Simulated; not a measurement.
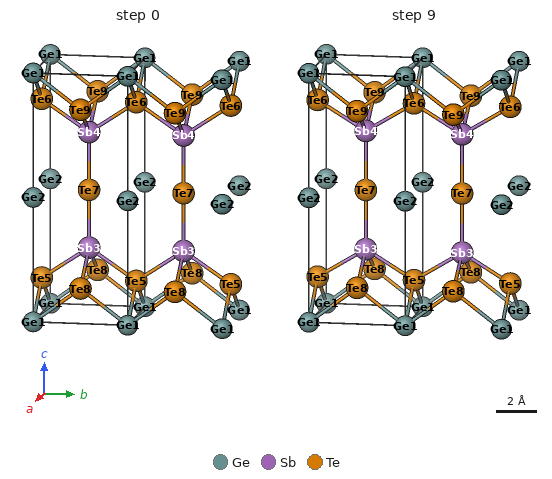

The structure of solid Ge₂Sb₂Te₅ (built on the Rb2Hf2O5-123 type type) before (left) and after (right) a relaxation, at one scale.

Style: ball-and-stick. Shown: the cell of the calculation, repeated 1 × 2 × 1 with one cell outlined, slightly off an axis.

Level of theory: DFT, r2SCAN+rVV10, plane waves, PAW. Set-up: plane-wave cutoff 500 eV; k-point mesh 6 × 6 × 2; occupations fermi dirac; smearing width 0.03 eV; no spin polarisation; cell and atoms relaxed; force threshold 0.01 eV/Å; at most 120 steps.

What changed between the two?

After 7 accepted moves (9 points after the start) the energy has fallen by 7.1 meV per atom. Largest force component: 0.21 eV/Å at the start, 0.0021 eV/Å at the end. The pressure goes from 0.95 to 0.00 GPa. The line search rejected the trial step at point 2 of the run, counted from 0. At 1 point the geometry stayed and the basis and grid were re-selected for the new cell (energy shift of 0.2 meV per atom at most each time). The largest moves relative to the cell, 0.071 Å, are those of Sb3 and Sb4. Sb3 goes along −c. Largest moves by element: Sb 0.071 Å, Te 0.055 Å. Ge stays in place. The volume changes by +3.9 %, with a = b 4.923 → 5.017 Å (+1.9 %), c 13.006 → 13.011 Å (0.0 %). Some distances before and after: Sb3–Te7 3.017 → 3.090 Å, Ge1–Te5 3.069 → 3.140 Å, Sb3–Te5 2.964 → 2.937 Å. Among the angles between lasting bonds that change: Te6–Sb4–Te6 112.3° → 117.3°, Sb4–Te9–Sb4 112.3° → 117.3°, Te6–Sb4–Te7 123.9° → 121.3°. The space group stays P4/mmm (No. 123).

Run time: the r2SCAN+rVV10 relaxation behind this (9 atoms in its input) needed 4.1 min on 4 threads of Arm Neoverse V1, with a peak memory of 2.2 GiB. Launch command: `dft run input.yaml --threads 4 --pin off --max-ram 4608MiB --backend cpu --events-out ev --progress --plain --runs-dir out`. The host was shared with other jobs. The program was a development build.
